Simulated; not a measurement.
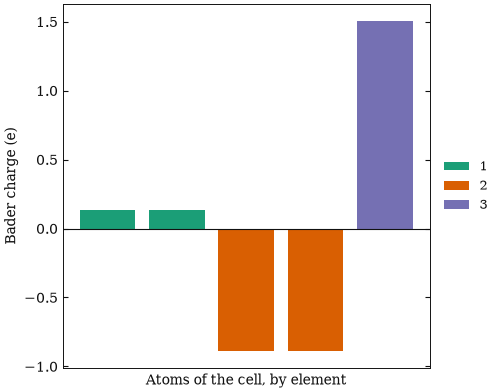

Bader charges of the atoms (positive: electrons lost).

System: LaSi2Ru2, space group I4/mmm (No. 139), 5 atoms in the cell, ThCr2Si2 type.

Method: DFT PBE, scalar-relativistic, plane waves, PAW, no spin polarisation, 10×10×10 k mesh, 420 eV cutoff, Gaussian smearing of 0.05 eV.

Which number is which element?

1 is Si; 2 is Ru; 3 is La. The Bader charges are La +1.51 e, Si +0.14 e and Ru −0.89 e.

The PBE single point behind this (5 atoms in its input) needed 31 s (wall time) on 4 threads of Arm Neoverse V1, with a peak memory of 0.93 GiB. The host was shared, and the program was a development build.
